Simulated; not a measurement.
## Hf chain started as a dimerised line: one chain at several levels of theory

How many channels does the Hf chain started as a dimerised line carry, and how sure is the answer?

Main program and level: unnamed code; DFT PBE, plane waves, PAW; relaxation of a chain's period, in the first sound run; inputs show where later runs differ.

### 1. The structure

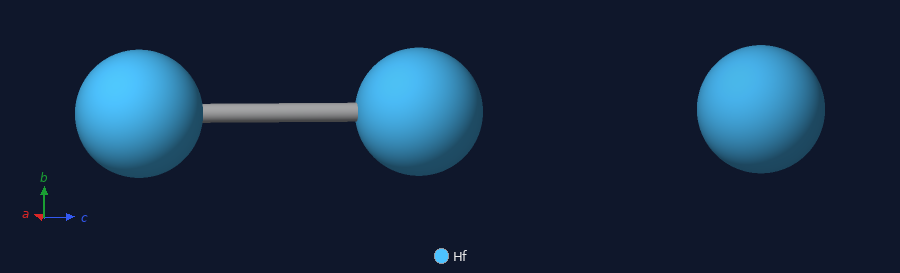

The cell as given, from the side, with the c axis across the page (hafnium blue). Bonds to atoms that aren't drawn are left out. Some periodic images of atoms are drawn too.

The cell holds 2 atoms: 2 Hf. Its edges and angles: a = 7.500 Å, b = 7.500 Å, c = 6.650 Å, α = 90.0°, β = 90.0°, γ = 90.0°. Vacuum lies along a and b. The structure's axis is c.

### 2. The relaxed wire, level PBE, cutoff 420 eV

Band widths follow the bond lengths, so the chain is relaxed first. The atoms and the third cell vector are free; the box across stays fixed as vacuum. Moments are seeded so that a magnetic state can form if it lies lower. A Fermi-Dirac smearing is set since the result may be a metal. The pressure printed is a third of the stress's trace over the whole box, vacuum included; only the stress along the axis is relaxed.

The input, input.yaml:

```yaml
crystal:
  lattice:
    - [7.5, 0.0, 0.0]
    - [0.0, 7.5, 0.0]
    - [0.0, 0.0, 6.65]
  atoms:
    - { symbol: Hf, position: [0.5, 0.5, 0.0], spin: 1.0 }
    - { symbol: Hf, position: [0.5, 0.5, 0.45], spin: 1.0 }
magnetization:
  spin_polarized: true
kpoints:
  mp_grid: { grid: [1, 1, 13] }
scf:
  occupations: { method: fermi_dirac, width: 0.05 }
hamiltonian:
  xc: pbe
relax:
  cell: { fix: [a, b, alpha, beta, gamma] }
  max_steps: 60
```

Launch:

```sh
> dft run input.yaml --threads 4 --pin off --max-ram 8192MiB --backend cpu --events-out ev --progress --plain --runs-dir out
```

Numbers of over 12 decimals in the logs are rounded to 6 here.

Log:

```text
Engine: dft, aarch64-unknown-linux-gnu
Pseudopotentials: kind: paw
Pseudopotential: Hf, paw, valence charge 26, recommended cutoff 420 eV (normal), Hf.paw
Functional definition: PBE
  parameter kappa = 0.804
  parameter beta = 0.066725
  exchange = pbe_x(kappa = kappa, mu = beta*pi^2/3)
  correlation = pbe_c(beta = beta)
Crystal: 2 atoms, lattice volume = 374.062 Å³
Basis set: ecut = 420 eV, 7343 PW (Γ), exchange–correlation on 108×108×90 points (8 copies of the dense FFT grid, shifted against one another)
Bands: 33, of which v1, the nominal top of the filled ones, is band 26 counted from 1 (25 counted from 0)
Symmetry: 16 space group operations
Space group: P4/mmm (ITA 123), of the structure as read, at distance tolerance 7.2e-5 Å
Magnetic group: BNS 123.339 (UNI 999), of the structure as read, at distance tolerance 7.2e-5 Å
k-points: 7 of 13
Non-local potential: Hf, projectors of the file, l = 0: 3, l = 1: 2, l = 2: 2, l = 3: 3
PAW form: soft (Blöchl's): semilocal exchange-correlation on the pseudo side does not see the compensation charge
PAW one-centre angular grid: Hf, 590 points (default); XC on 64 Gauss nodes
Initial density: superposition of atomic densities (neutral atoms: chi_scale 0, normalization atom)
Starting moments: Σ|m| = 2 μB on 2 of 2 sites
Initial wavefunctions: pseudopotential atomic-orbital guess
Functional: x = pbe(κ = 0.804, μ = 0.219515), c = pbe(β = 0.066725)
SCF iter   1: F=—  HF=-31433.195030 eV  |F-HF|=—  |Δ(HF+E_count)|=         —  Δρ=1.28e-2 (↑1.28e-2 ↓8.17e-3)  dr2=3.02e0  dr2_m=5.11e-2  M=2.070 μB ∫|m|=2.070 μB  β_m=0.30  ethr=3.10e-3  ⟨swp⟩=6.0  Hψ=1595  notcnv=0
Mixer restart at iter 1: flushing history
preconditioner: auto → LDOS  [metal: Δε(μ)=0.037 eV  Ē_g=11.424 eV  σ=0.050 eV  W_gap=0.18  n_scr=48 (ndim 8)  ℏωp=11.5 eV  f_vac=0.643  D(μ)=7.71/eV (n_scr^D=48)]
spin=Collinear: LDOS preconditioning applied to the charge; magnetization (m = ρ↑ − ρ↓) channel mixes plain (no charge-response kernel on spin).
SCF iter   2: F=—  HF=-31432.936533 eV  |F-HF|=—  |Δ(HF+E_count)|=   2.58e-1  Δρ=8.41e-3 (↑8.41e-3 ↓4.70e-3)  dr2=1.14e0  dr2_m=2.71e-2  M=2.235 μB ∫|m|=2.235 μB  β_m=0.53  ethr=3.10e-3  ⟨swp⟩=2.1  Hψ=667  notcnv=0
SCF iter   3: F=—  HF=-31432.884965 eV  |F-HF|=—  |Δ(HF+E_count)|=   5.16e-2  Δρ=2.22e-3 (↑2.22e-3 ↓1.79e-3)  dr2=3.35e-2  dr2_m=7.01e-3  M=2.587 μB ∫|m|=2.588 μB  β_m=0.59  ethr=2.19e-3  ⟨swp⟩=2.4  Hψ=621  notcnv=0
SCF iter   4: F=—  HF=-31433.049303 eV  |F-HF|=—  |Δ(HF+E_count)|=         —  Δρ=7.15e-3 (↑7.15e-3 ↓5.82e-3)  dr2=1.17e-1  dr2_m=1.08e-1  M=3.900 μB ∫|m|=3.900 μB  β_m=1.00  ethr=6.44e-5  ⟨swp⟩=2.2  Hψ=883  notcnv=0
Mixer restart at iter 4: flushing history
SCF iter   5: F=—  HF=-31433.066016 eV  |F-HF|=—  |Δ(HF+E_count)|=   1.67e-2  Δρ=1.77e-3 (↑1.77e-3 ↓1.43e-3)  dr2=7.47e-3  dr2_m=6.37e-3  M=4.259 μB ∫|m|=4.259 μB  β_m=0.59  ethr=9.62e-5  ⟨swp⟩=7.4  Hψ=3495  notcnv=0  defer=13
automatic band count: the SCF goes on with 39 bands, as 33 were too few: the levels above may hold too much charge
SCF iter   6: F=—  HF=-31433.081954 eV  |F-HF|=—  |Δ(HF+E_count)|=   1.59e-2  Δρ=1.56e-3 (↑1.56e-3 ↓1.26e-3)  dr2=4.50e-3  dr2_m=5.95e-3  M=4.469 μB ∫|m|=4.469 μB  β_m=0.63  ethr=1.44e-5  ⟨swp⟩=2.0  Hψ=1183  notcnv=0  defer=21
SCF iter   7: F=—  HF=-31433.091891 eV  |F-HF|=—  |Δ(HF+E_count)|=   9.94e-3  Δρ=1.29e-3 (↑1.29e-3 ↓9.26e-4)  dr2=2.99e-3  dr2_m=3.42e-3  M=4.590 μB ∫|m|=4.590 μB  β_m=0.81  ethr=8.65e-6  ⟨swp⟩=2.0  Hψ=1050  notcnv=0  defer=21
SCF iter   8: F=—  HF=-31433.102420 eV  |F-HF|=—  |Δ(HF+E_count)|=   1.05e-2  Δρ=6.42e-4 (↑6.42e-4 ↓3.55e-4)  dr2=1.63e-3  dr2_m=6.77e-4  M=4.717 μB ∫|m|=4.717 μB  β_m=0.91  ethr=5.76e-6  ⟨swp⟩=2.0  Hψ=1057  notcnv=0  defer=21
SCF iter   9: F=—  HF=-31433.105246 eV  |F-HF|=—  |Δ(HF+E_count)|=   2.83e-3  Δρ=1.42e-4 (↑1.42e-4 ↓1.17e-4)  dr2=2.23e-4  dr2_m=1.92e-5  M=4.764 μB ∫|m|=4.764 μB  β_m=0.93  ethr=3.13e-6  ⟨swp⟩=2.0  Hψ=1049  notcnv=0  defer=21
SCF iter  10: F=—  HF=-31433.105367 eV  |F-HF|=—  |Δ(HF+E_count)|=   1.21e-4  Δρ=9.72e-5 (↑9.72e-5 ↓7.96e-5)  dr2=2.02e-4  dr2_m=5.28e-6  M=4.769 μB ∫|m|=4.769 μB  β_m=0.79  ethr=4.30e-7  ⟨swp⟩=2.0  Hψ=1032  notcnv=0  defer=21
SCF iter  11: F=—  HF=-31433.105338 eV  |F-HF|=—  |Δ(HF+E_count)|=   2.93e-5  Δρ=4.58e-5 (↑4.58e-5 ↓2.97e-5)  dr2=1.09e-5  dr2_m=3.61e-6  M=4.769 μB ∫|m|=4.769 μB  β_m=0.82  ethr=3.89e-7  ⟨swp⟩=2.0  Hψ=930  notcnv=0  defer=21
SCF iter  12: F=—  HF=-31433.105343 eV  |F-HF|=—  |Δ(HF+E_count)|=   5.68e-6  Δρ=1.25e-5 (↑1.25e-5 ↓8.51e-6)  dr2=9.32e-7  dr2_m=2.77e-7  M=4.771 μB ∫|m|=4.771 μB  β_m=0.91  ethr=2.10e-8  ⟨swp⟩=2.0  Hψ=901  notcnv=0  defer=21
SCF iter  13: F=—  HF=-31433.105344 eV  |F-HF|=—  |Δ(HF+E_count)|=   9.30e-7  Δρ=3.18e-6 (↑3.18e-6 ↓2.53e-6)  dr2=3.41e-8  dr2_m=2.06e-8  M=4.772 μB ∫|m|=4.772 μB  β_m=0.95  ethr=1.79e-9  ⟨swp⟩=2.0  Hψ=942  notcnv=0  defer=21
SCF iter  14: F=—  HF=-31433.105344 eV  |F-HF|=—  |Δ(HF+E_count)|=   2.80e-8  Δρ=1.37e-6 (↑1.37e-6 ↓1.01e-6)  dr2=4.96e-9  dr2_m=3.65e-9  M=4.772 μB ∫|m|=4.772 μB  β_m=0.86  ethr=6.56e-11  ⟨swp⟩=2.0  Hψ=1865  notcnv=0
SCF iter  15: F=-31433.105344 eV  HF=-31433.105344 eV  |F-HF|=5.42e-10  |Δ(HF+E_count)|=   6.17e-9  Δρ=4.63e-7 (↑4.63e-7 ↓3.56e-7)  dr2=4.25e-10  dr2_m=4.49e-10  M=4.772 μB ∫|m|=4.772 μB  ethr=9.54e-12  ⟨swp⟩=3.0  Hψ=1291  notcnv=0
SCF 1 converged in 15 iterations: F = -31433.105344 eV  dr2 = 4.25e-10
  greatest PAW one-centre occupation: 0.999 electrons in one spin orbital (limit 2), on the Hf atom at site 1 (counted from 0), in its partial waves of l = 0
relax step   1: F+E_penalty+E_count = -31433.10534436 eV  Δ(F+E_penalty+E_count) = +0.000e0 eV  max|allowed force component| = 1.181e0 eV/Å  Δτ_max = 0.0000 Å  P = -1.108 GPa  Ω = 374.062 Å³  fix = [a, b, alpha, beta, gamma]  reactions: a -0.344, b -0.344 GPa  (15 SCF iters, dr2 threshold 1.00e-7 eV, accepted)
Crystal: 2 atoms, lattice volume = 358.594 Å³
Basis set: ecut = 420 eV, 7021 PW (Γ), exchange–correlation on 108×108×90 points (8 copies of the dense FFT grid, shifted against one another)
Bands: 39, of which v1, the nominal top of the filled ones, is band 26 counted from 1 (25 counted from 0)
Initial density: handed on by an earlier stage of this run
Starting moments: Σ|m| = 2 μB on 2 of 2 sites; this step starts from the density that it was given
Initial wavefunctions: those handed on with the density
iter 1 solved again at ethr=1.65e-4 eV; its pass at ethr=3.10e-3 eV (dr2=8.60e-2 eV) is discarded
[...]
relax step   6: F+E_penalty+E_count = -31434.42748022 eV  Δ(F+E_penalty+E_count) = +2.923e-2 eV  max|allowed force component| = 2.333e-1 eV/Å  Δτ_max = 0.0332 Å  P = +0.381 GPa  Ω = 289.752 Å³  energy of the carried Pulay correction = +3.000e-3 eV  fix = [a, b, alpha, beta, gamma]  (11 SCF iters, dr2 threshold 2.00e-7 eV, rejected (line search))
[...]
relax step   7: F+E_penalty+E_count = -31434.47170154 eV  Δ(F+E_penalty+E_count) = -1.499e-2 eV  max|allowed force component| = 7.066e-2 eV/Å  Δτ_max = 0.0045 Å  P = -0.241 GPa  Ω = 299.523 Å³  energy of the carried Pulay correction = +2.614e-3 eV  fix = [a, b, alpha, beta, gamma]  reactions: a -0.333, b -0.333 GPa  (11 SCF iters, accepted)
[...]
relax step   8: F+E_penalty+E_count = -31434.47226956 eV  Δ(F+E_penalty+E_count) = -5.680e-4 eV  max|allowed force component| = 1.154e-2 eV/Å  Δτ_max = 0.0065 Å  P = -0.218 GPa  Ω = 298.667 Å³  energy of the carried Pulay correction = +2.647e-3 eV  fix = [a, b, alpha, beta, gamma]  reactions: a -0.334, b -0.334 GPa  (7 SCF iters, dr2 threshold 2.00e-7 eV, accepted)
[...]
relax step   9: F+E_penalty+E_count = -31434.47227467 eV  Δ(F+E_penalty+E_count) = -5.104e-6 eV  max|allowed force component| = 1.001e-4 eV/Å  Δτ_max = 0.0005 Å  P = -0.223 GPa  Ω = 298.695 Å³  energy of the carried Pulay correction = +2.646e-3 eV  fix = [a, b, alpha, beta, gamma]  reactions: a -0.334, b -0.334 GPa  (6 SCF iters, dr2 threshold 8.32e-9 eV, accepted)
Basis set: ecut = 420 eV, 5913 PW (Γ), exchange–correlation on 108×108×72 points (8 copies of the dense FFT grid, shifted against one another)
Initial wavefunctions: pseudopotential atomic-orbital guess (no wavefunctions were taken with the density)
iter 1 solved again at ethr=8.05e-8 eV; its pass at ethr=3.10e-3 eV (dr2=4.18e-5 eV) is discarded
SCF iter   1: F=—  HF=-31434.470278 eV  |F-HF|=—  |Δ(HF+E_count)|=         —  Δρ=4.04e-5 (↑4.04e-5 ↓4.03e-5)  dr2=3.79e-6  dr2_m=6.94e-12  M=0.000 μB ∫|m|=0.000 μB  β_m=0.65  ethr=8.05e-8  ⟨swp⟩=4.1  Hψ=3864  notcnv=0
preconditioner: auto → Resta (q_TF=auto, 2.039 Å⁻¹)  ε∞=2.0  [insulator: Δε(μ)=0.321 eV  Ē_g=12.598 eV  σ=0.050 eV  W_gap=0.92  n_scr=38 (ndim 8)  ℏωp=12.9 eV  f_vac=0.667  D(μ)=0.82/eV (n_scr^D=0)  ε∞_Penn≈2.0  vacuum switching on, ρ_ref=1.2e-2 e/Å³]
spin=Collinear: Resta preconditioning applied to the charge; magnetization (m = ρ↑ − ρ↓) channel mixes plain (no charge-response kernel on spin).
SCF iter   2: F=—  HF=-31434.470122 eV  |F-HF|=—  |Δ(HF+E_count)|=   1.57e-4  Δρ=2.12e-5 (↑2.12e-5 ↓2.12e-5)  dr2=3.20e-6  dr2_m=1.16e-12  M=0.000 μB ∫|m|=0.000 μB  β_m=0.39  ethr=7.28e-9  ⟨swp⟩=2.6  Hψ=918  notcnv=0
SCF iter   3: F=—  HF=-31434.470119 eV  |F-HF|=—  |Δ(HF+E_count)|=   2.54e-6  Δρ=1.37e-5 (↑1.37e-5 ↓1.37e-5)  dr2=4.85e-7  dr2_m=9.90e-13  M=0.000 μB ∫|m|=0.000 μB  β_m=0.54  ethr=6.15e-9  ⟨swp⟩=2.0  Hψ=910  notcnv=0
SCF iter   4: F=—  HF=-31434.470120 eV  |F-HF|=—  |Δ(HF+E_count)|=   9.48e-7  Δρ=2.20e-6 (↑2.20e-6 ↓2.20e-6)  dr2=1.75e-8  dr2_m=8.44e-14  M=0.000 μB ∫|m|=0.000 μB  β_m=0.54  ethr=9.32e-10  ⟨swp⟩=2.9  Hψ=946  notcnv=0
SCF iter   5: F=—  HF=-31434.470120 eV  |F-HF|=—  |Δ(HF+E_count)|=   2.74e-8  Δρ=6.79e-7 (↑6.79e-7 ↓6.78e-7)  dr2=1.13e-9  dr2_m=3.77e-14  M=0.000 μB ∫|m|=0.000 μB  β_m=0.74  ethr=3.36e-11  ⟨swp⟩=2.3  Hψ=811  notcnv=0
SCF iter   6: F=—  HF=-31434.470120 eV  |F-HF|=—  |Δ(HF+E_count)|=   3.72e-8  Δρ=6.80e-8 (↑6.73e-8 ↓6.80e-8)  dr2=3.34e-11  dr2_m=1.83e-14  M=0.000 μB ∫|m|=0.000 μB  β_m=0.81  ethr=2.18e-12  ⟨swp⟩=2.1  Hψ=922  notcnv=0
SCF iter   7: F=—  HF=-31434.470120 eV  |F-HF|=—  |Δ(HF+E_count)|=  3.64e-11  Δρ=1.47e-8 (↑1.47e-8 ↓1.44e-8)  dr2=1.08e-12  dr2_m=3.29e-15  M=0.000 μB ∫|m|=0.000 μB  β_m=0.86  ethr=1.00e-12  ⟨swp⟩=1.0  Hψ=546  notcnv=0
SCF iter   8: F=-31434.470120 eV  HF=-31434.470120 eV  |F-HF|=7.28e-12  |Δ(HF+E_count)|=  7.28e-12  Δρ=6.60e-9 (↑6.53e-9 ↓6.60e-9)  dr2=6.57e-13  dr2_m=1.34e-15  M=0.000 μB ∫|m|=0.000 μB  ethr=1.00e-12  ⟨swp⟩=4.6  Hψ=2236  notcnv=0
the starting moments were not kept: the SCF closed with an absolute magnetisation of 2.4e-7 μB, where they sum to 2 μB in size (2 sites). That is at most 0.1 of that sum. Measured as dr2_m measures the in/out step, that magnetisation stands 2.5e-15 eV from none, at or under the dr2_threshold of 2.0e-11 eV: it is no larger than a step whose dr2_m would equal this threshold.
SCF 10 converged in 8 iterations: F = -31434.470120 eV  dr2 = 6.57e-13
relax step  10: F+E_penalty+E_count = -31434.47012025 eV  Δ(F+E_penalty+E_count) = +2.154e-3 eV  max|allowed force component| = 5.145e-3 eV/Å  Δτ_max = 0.0000 Å  P = -0.224 GPa  Ω = 298.695 Å³  fix = [a, b, alpha, beta, gamma]  reactions: a -0.336, b -0.336 GPa  stress off target by 5.85e-4 GPa on what of the cell is left free  SCF on the basis re-selected at this cell (its energy is not comparable with the rows above)  (8 SCF iters)
basis re-selected at this cell: Δ(F+E_penalty+E_count) = +2.154e-3 eV, ΔP = -0.001 GPa vs the last step (what re-selecting the basis moved, of the pressure what is left beyond the Pulay correction that the steps carried, after the strain that the cell walked since its last selection, with what the two solves' SCF thresholds leave and, on support functions, any second-order correction that the steps lacked; it is no measure of the basis error at this ecutwfc). The dense FFT grid was sized anew with the basis: this SCF ran on 54×54×36 points, the steps before it on 54×54×45, so part of this shift can come from that change (see relax.cell in the input reference). [rest of the remark cut]
SCF converged after 8 iterations
Magnetization: 0.0000 μB (26.0000 up, 26.0000 down)
Absolute magnetization: 0.0000 μB (∫|ρ↑−ρ↓|, with the PAW one-centre terms)
Spin contamination: 0.0000 ħ² per cell (⟨S²⟩ above its minimum at these occupations)
Per-site moments (μB) at R_I (Å): [(6.646095233280639e-9, 0.984341), (6.646095314893372e-9, 0.984341)]
Free energy (F): -31434.470120 eV
Harris-Foulkes:  -31434.470120 eV  (|F-HF|=7.28e-12)
Internal energy: -31434.460234 eV  (E = F + TS)
E sigma→0 (E₀):  -31434.465177 eV
Entropy (-TS):   -0.009886 eV (-4.943 meV/atom)
Fermi energy:    0.287057 eV
--- Per-component energies (eV) ---
  E_band       = -965.284619
  E_kinetic    = 851.642237
  E_local      = -23515.520992  (includes V_loc(G=0)·N_el)
  E_nonlocal   = -2489.096043
  E_hartree    = 10934.807376
  E_xc         = -595.664837
  E_vxc        = -526.077589  (∫ρ·V_xc dr)
  E_paw        = -13855.295365  (= ΣΔE_a)
  E_vpaw       = 2844.153128  (= ΣTr[D̂ρ^β])
  E_aug_tail   = -0.000003  (compensation charges beyond the density's cutoff)
  E_ewald      = -2765.332606
  E_smearing   = -0.009886  (= −TS)
  E_closure    = 0.000000  (closes the sum)
  Σ components = -31434.470120   (vs F -31434.470120, Δ=0.00e0)
--- Forces (eV/Å), atoms counted from 1 ---
  atom   1  Hf     0.00000000     0.00000000    -0.00514524
  atom   2  Hf     0.00000000     0.00000000     0.00514524
  max |Σ_I F_I| component: 2.02e-28 eV/Å
--- Stress (GPa, compression-positive) ---
       -0.336131       0.000000       0.000000
        0.000000      -0.336131       0.000000
        0.000000       0.000000       0.000585
  P = ⅓ Tr σ = -0.2239 GPa (-2.239 kbar)
--- Relaxed structure (9 steps of the walk, 8 accepted, 1 SCFs on fresh bases) ---
  F+E_penalty+E_count = -31434.47012025 eV   max|allowed force component| = 5.145e-3 eV/Å   (the final SCF, on the basis selected at the relaxed cell)
  cell:  # Å, volume = 298.6946 Å³
    - [7.5, 0.0, 0.0]
    - [0.0, 7.5, 0.0]
    - [0.0, 0.0, 5.310126]
  atoms:
    - { symbol: Hf, position: [0.5, 0.5, 0.000308327] }
    - { symbol: Hf, position: [0.5, 0.5, 0.449692] }
```

It took 45 s on 4 threads of Arm Neoverse V1, shared host; peak memory 0.76 GiB.

Relaxation path:

```
step  energy less that of the first step (eV)  largest force component (eV/Å)  pressure (GPa)  volume (Å³)
   1                                   0.0000                          1.1808           -1.11       374.06
   2                                  -0.2915                          0.5237           -0.72       358.59
   3                                  -0.7637                          1.2762           -1.56       340.30
   4                                  -1.1157                          1.3506           -0.45       322.29
   5                                  -1.3514                          0.1734           -0.53       304.30
   6                                  -1.3221                          0.2333            0.38       289.75
   7                                  -1.3664                          0.0707           -0.24       299.52
   8                                  -1.3669                          0.0115           -0.22       298.67
   9                                  -1.3669                          0.0001           -0.22       298.69
 10*                                  -1.3648                          0.0051           -0.22       298.69
```

Relaxation steps marked * repeat the geometry before them on a plane-wave basis chosen anew for their cell, so energy and pressure can jump there. Relaxation step 6 was tried and not accepted.

Forces are held to the 16 operations that the run works with; a distortion that breaks them can't arise in this run.

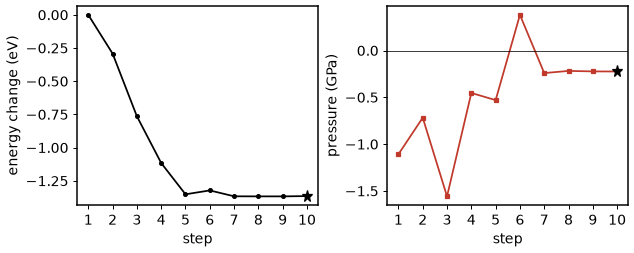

Energy and pressure along the relaxation. Stars mark steps on a basis chosen anew.

```
cell as run  before  after   change
      c (Å)   6.650  5.310  -20.1 %
```

Final coordinates:

```xyz
2
Lattice="7.5000 0.0000 0.0000 0.0000 7.5000 0.0000 0.0000 0.0000 5.3101" Properties=species:S:1:pos:R:3
Hf    3.7500    3.7500    0.0016
Hf    3.7500    3.7500    2.3879
```

This step gave:

- energy at zero smearing: -31434.4652 eV
- cell length along the wire: 5.310 Å

The cell's length comes to 5.310 Å with no moment. That is -20 % against the start, more than a small adjustment.

(Part 1 of 4 ends here.)

[Logs are printed without paths, hosts, clocks, repeated set-up lines and the standing remarks that a program may print on its own settings, such as how far it seeks lower states.]

[Hosts, paths, dates, database ids (printed as entryN), source tags and the programs' standing remarks are cut or masked in the printed files.]
